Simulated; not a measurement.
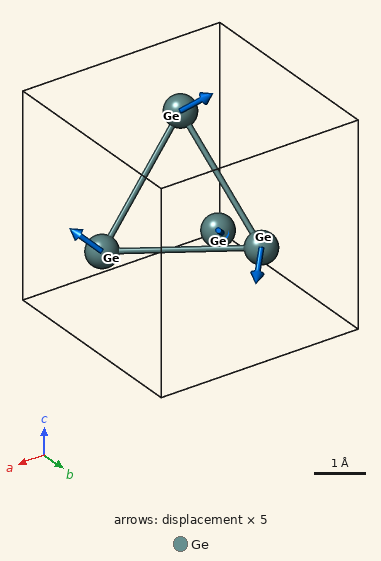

This is a relaxation of solid Ge (built on the N_198 type) (coarse preliminary run). The starting structure is drawn; blue arrows show the displacements (the part carried along by the change of the cell is left out), magnified 5 times.

The picture is a ball-and-stick view of the cell of the calculation, seen from a free direction.

Case: N type (P2_13, No. 198).

These are results of DFT PBE, scalar-relativistic, plane waves, PAW, not measurements. (plane-wave cutoff 420 eV; k-point mesh 4 × 4 × 4; occupations gaussian; smearing width 0.1 eV; no spin polarisation; cell and atoms relaxed; force threshold 0.04 eV/Å; at most 70 steps)

**What happened in the run?**

The largest moves relative to the cell, 0.16 Å, are those of Ge atoms. Cell: a = b = c 4.735 → 4.289 Å (−9.4 %). Volume −25.7 %. Some distances before and after: Ge–Ge 3.566 → 3.084 Å, Ge–Ge 3.167 → 2.984 Å. The space group stays P2_13 (No. 198). The energy falls by 1.037 eV per cell of the calculation in 6 accepted moves (8 points after the start). The largest force component goes from 0.17 to 0.016 eV/Å. Pressure: −10.01 GPa at the start and −0.01 GPa at the end. The line search rejected the trial step at point 6 of the run, counted from 0. The SCF was repeated once at an unchanged geometry on a basis and grid sized afresh for the cell, which shifted the energy by 4.2 meV per cell of the calculation at most. The run took of the order of 26 core-seconds on a shared host.
